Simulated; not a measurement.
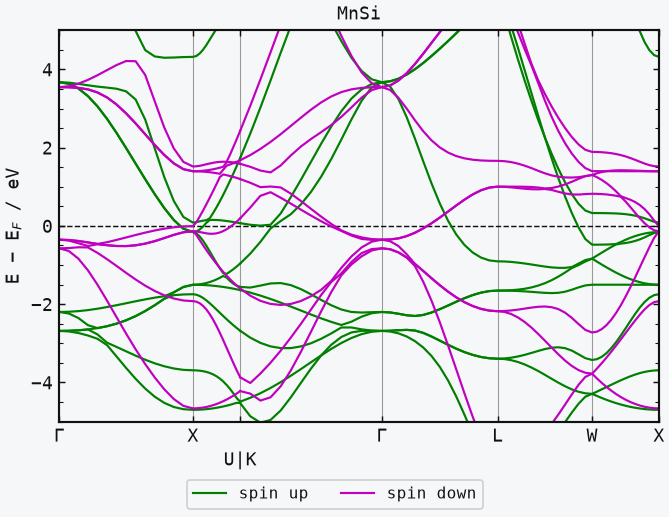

Band structure. Energies are counted from the Fermi level.

### What lattice type does the k path imply?

A face-centred cubic lattice: the path Γ–X–U|K–Γ–L–W–X runs through the special points of its Brillouin zone.

The input:

```
crystal:
  lattice:
    - [0.0, 2.4232474814, 2.4232474814]
    - [2.4232474814, 0.0, 2.4232474814]
    - [2.4232474814, 2.4232474814, 0.0]
  atoms:
    - { symbol: Mn, position: [0.5, 0.5, 0.5], spin: 2.74 }
    - { symbol: Si, position: [0.0, 0.0, 0.0], spin: -0.12 }
basis:
  ecutwfc: 420
kpoints:
  mp_grid: { grid: [20, 20, 20] }
  band_path:
    path:
      - [[0.0, 0.0, 0.0], [0.5, 0.0, 0.5], [0.625, 0.25, 0.625]]
      - [[0.375, 0.375, 0.75], [0.0, 0.0, 0.0], [0.5, 0.5, 0.5], [0.5, 0.25, 0.75], [0.5, 0.0, 0.5]]
    npoints: 14
hamiltonian:
  xc: pbe
scf:
  occupations: { method: gaussian, width: 0.1 }
  n_extra_bands: 6
output:
  forces: true
  stress: true
  eigenvalues: true
  populations: true
  dos: { projected: true, de: 0.02, nscf_kmesh: { grid: [24, 24, 24] } }
  bader: true
  write_density: true
  write_potential: true
  elf: true
  volumetric_format: npy
magnetization:
  spin_polarized: true
checkpoint:
  read: start.run
  write: ck
  compress: false
  write_wavefunctions: false
  write_every: 100000
```

Run as:
```bash
dft run input.yaml --threads 1 --pin off --max-ram 2560MiB --backend cpu --events-out ev --progress --plain --runs-dir out
```

### Is there a gap at the Fermi level?

A metal: 2 spin-up and 2 spin-down bands cross the Fermi level along this path.

### Which levels at W lie nearest to the Fermi level?

At W the nearest levels lie 0.48 eV below and 0.33 eV above the Fermi level.

### On which lines of the path do bands cross the Fermi level?

Bands cross the Fermi level on every line of the path.

The structure is an invented one, so it need not be a known or stable phase.

Timing: the run behind this (2 atoms in its input, 2 SCF iterations) took 20 s of wall time on one thread of Intel Xeon 6975P-C (Granite Rapids), with a peak memory of 0.49 GiB. The host was shared with other jobs. The program was a development build.
